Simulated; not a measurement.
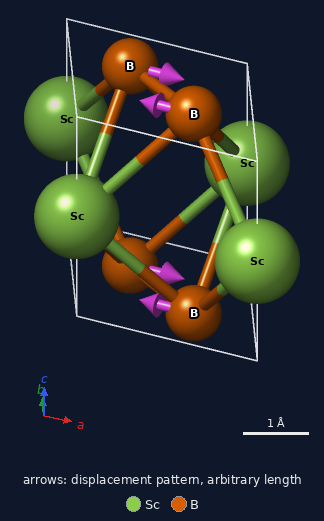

One vibrational mode of a crystal of ScB$_{2}$ (a generated structure) at the zone centre. The pink arrows are the displacements of the atoms (eigenvector over the root of the mass), of arbitrary overall length and sign. Style: ball-and-stick. Shown: the cell of the calculation, from a free direction.

Theory: DFT PBE, scalar-relativistic, plane waves, PAW. Settings: plane-wave cutoff 420 eV; k-point mesh 18 × 18 × 14; occupations fermi dirac; smearing width 0.15 eV; no spin polarisation.

The frequencies depend somewhat on the k-mesh and the smearing.

### Describe the mode and give its frequency.

This is the E₂g mode (doubly degenerate; one member of the set is drawn) at 756 cm⁻¹, the highest optical level, Raman-active by symmetry. The Sc atoms stay at rest; atoms of one kind move against one another, with no net shift of their sublattice; it stretches short B–B bonds (1.81 Å).

Run time: the PBE phonon run behind this took 62 s of wall time on one thread of Intel Xeon 6975P-C (Granite Rapids), with a peak memory of 1.3 GiB. The host was shared, so the time is rough. The program was a development build.
